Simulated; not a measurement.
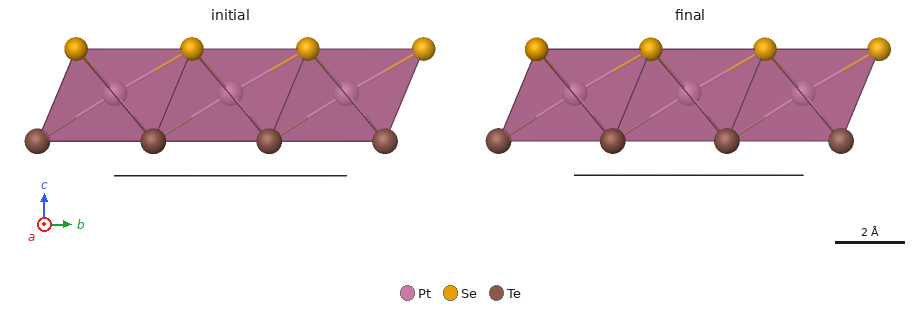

The structure of a slab of composition TePtSe before (left) and after (right) a relaxation, at one scale.

The picture is a polyhedral view of the 2 × 2 repeat of the cell, outlined in the plane, without the vacuum, seen along the a axis.

The calculation used DFT, PBEsol, plane waves, PAW. Set-up: plane-wave cutoff 420 eV; k-point mesh 12 × 12 × 1; occupations fermi dirac; smearing width 0.02 eV; no spin polarisation; cell and atoms relaxed; force threshold 0.005 eV/Å.

> Describe what moved and what it gained.

The atom that moves furthest relative to the cell and the layer's centre is the Se atom (0.010 Å along the normal (−c)). By element the largest moves are Se 0.010 Å, Te 0.007 Å, Pt 0.003 Å. In the plane the drawn cell goes a 7.794 → 7.681 Å (−1.4 %), b 7.794 → 7.681 Å (−1.4 %). Some distances before and after: Pt–Se 2.591 → 2.557 Å, Pt–Te 2.651 → 2.621 Å. Over 3 accepted moves (5 points after the start) the energy falls by 32.4 meV per cell of the calculation. The largest force component goes from 0.45 to 0.0022 eV/Å. The line search rejected the trial step at point 1 of the run, counted from 0. At 1 point the geometry stayed and the basis and grid were re-selected for the new cell (energy shift of 0.5 meV per cell of the calculation at most each time). Cost: 9.3 s on 1 × NVIDIA H100 80GB HBM3 with 2 threads of AMD EPYC 7R13 Processor (Zen 3) (shared host), peak memory 1.4 GiB.
